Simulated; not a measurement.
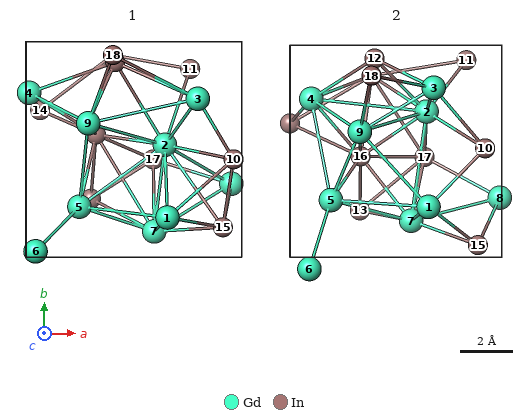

Two geometries of an amorphous cell of composition GdIn (coarse preliminary run), drawn at one scale. One is the start of a relaxation, the other its converged end. The picture is a ball-and-stick view of the cell of the calculation, seen along the c axis.

These are results of DFT PBE, scalar-relativistic, plane waves, PAW, not measurements. (plane-wave cutoff 420 eV; k-point mesh 1 × 1 × 1; occupations gaussian; smearing width 0.05 eV; collinear spin; cell relaxed at fixed shape; force threshold 0.05 eV/Å; at most 45 steps)

### Which of the two is the end point?

Structure 2 is the relaxed one. After 21 accepted moves (22 points after the start) the energy has fallen by 202 meV per atom. Largest force component: 2 eV/Å at the start, 0.029 eV/Å at the end. The pressure goes from 0.82 to 0.00 GPa. The SCF was repeated once at an unchanged geometry on a basis and grid sized afresh for the cell, which shifted the energy by 0.3 meV per atom at most. Gd2 moves most relative to the cell: 1.43 Å along [0 3 −1]. By element the largest moves are Gd 1.43 Å, In 1.41 Å. Cell: a = b = c 8.305 → 8.161 Å (−1.7 %). Volume −5.1 %. Among the contacts that change: Gd2–In18 5.684 → 3.403 Å, Gd2–In15 5.628 → 3.706 Å, Gd4–In18 5.150 → 3.444 Å, Gd2–In15 (another image) 3.931 → 5.574 Å. New bonds form, among them: Gd1–Gd9 (4.75 → 3.93 Å), Gd2–In18 (5.68 → 3.40 Å). Bonds break, among them: Gd1–In18 (3.21 → 4.84 Å). Among the angles between lasting bonds that change: Gd3–In18–Gd6 137.6° → 90.4°, Gd3–In18–In13 133.7° → 87.8°, Gd2–In16–Gd4 131.6° → 90.3°.

Limits of the set-up: the k-point mesh is coarse for a cell with partly filled bands; the periodic images lie only 8.3 Å apart, so the values are limited by the cell's size.

Cost: the PBE cell relaxation behind this (18 atoms in its input) needed 2.5 min on 8 threads of Arm Neoverse V2, with a peak memory of 1.1 GiB. The command was `dft run input.yaml --threads 8 --pin off --max-ram 14336MiB --backend cpu --events-out ev --progress --plain --runs-dir out`. The host was shared, so the time is rough. The program was a development build.
